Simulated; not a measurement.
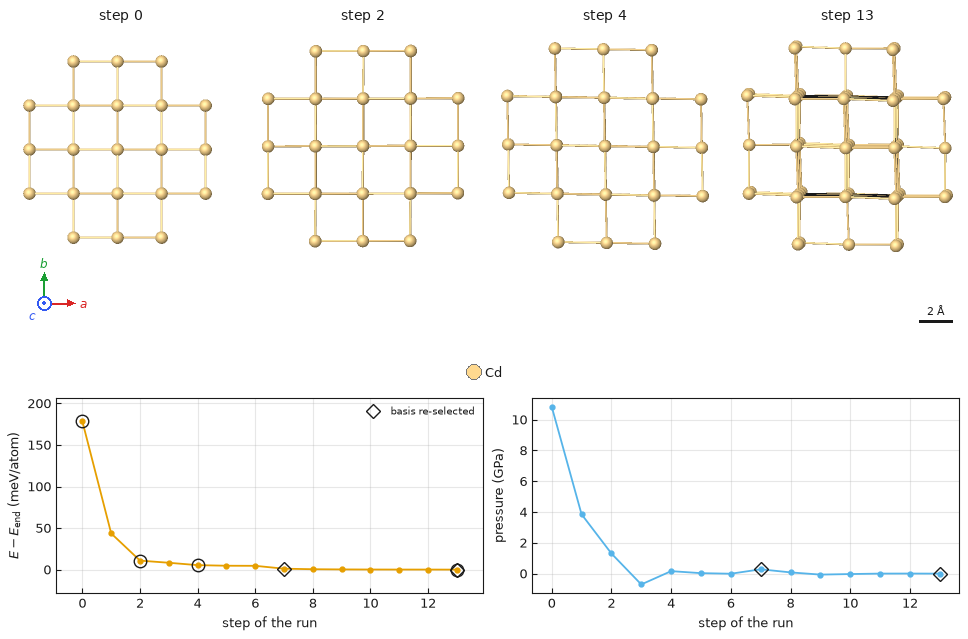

Frames of a relaxation of crystalline Cd (a generated structure, set up in I4_1/amd), marked on the history of the run. The picture is a ball-and-stick view of the conventional cell (2 times the calculation's cell), seen along the c axis. Lengths and directions refer to the drawn axes.

Phase: beta-Sn type.

All numbers below come from DFT, BLYP, plane waves (420 eV) with PAW, scalar-relativistic.

Input
```yaml
crystal:
  lattice:
    - [-2.7481595039, 2.7481595039, 1.5004950891]
    - [2.7481595039, -2.7481595039, 1.5004950891]
    - [2.7481595039, 2.7481595039, -1.5004950891]
  atoms:
    - { symbol: Cd, position: [0.0, 0.0, 0.0] }
    - { symbol: Cd, position: [0.75, 0.25, 0.5] }
hamiltonian:
  xc: blyp
  pseudopotentials:
    kind: paw
    paw:
      Cd: "pseudopotentials/Cd.paw"
basis:
  ecutwfc: 420
  fft_grid_basis: typed
kpoints:
  mp_grid: { grid: [12, 12, 8], shift: [0, 0, 0] }
magnetization:
  spin_polarized: false
scf:
  occupations: { method: fermi_dirac, width: 0.1 }
relax:
  max_steps: 60
  f_tol: 0.01
  cell: {}
```

### Describe the path.

The energy falls by 178 meV per atom in 11 accepted moves (13 points after the start). The largest force component goes from 0.0008 to 0.0022 eV/Å. The pressure goes from 10.84 to 0.00 GPa. At 2 points the geometry stayed and the basis and grid were re-selected for the new cell (energy shift of 3.5 meV per atom at most each time). The largest moves relative to the cell, 0.028 Å, are those of Cd1 and Cd2. Cd1 goes along [1 −1 0]. The volume changes by +30.5 %, with a = b 5.496 → 6.122 Å (+11.4 %), c 3.001 → 3.170 Å (+5.6 %), α 90.0° → 93.6°, β 90.0° → 93.6°, γ 90.0° → 91.8°. Among the contacts that change: Cd1–Cd2 2.849 → 3.171 Å, Cd1–Cd1 3.001 → 3.170 Å. Among the angles between lasting bonds that change: Cd2–Cd1–Cd2 94.0° → 88.7°, Cd1–Cd1–Cd2 105.3° → 101.0°, Cd1–Cd1–Cd2 74.7° → 79.0°. The space group (tolerance 0.01 Å) goes from I4_1/amd (No. 141) to C2/c (No. 15). Cost: 88 s on 2 threads of Arm Neoverse V2 (shared host), peak memory 0.6 GiB. Energy changes below include the shifts from bases selected anew. From step 0 to 2: volume +22.7 %, energy −167 meV per atom. From step 2 to 4: volume +4.3 %, energy −5.4 meV per atom. From step 4 to 13: Cd atoms move most (0.03 Å), volume +1.9 %, energy −5.4 meV per atom.
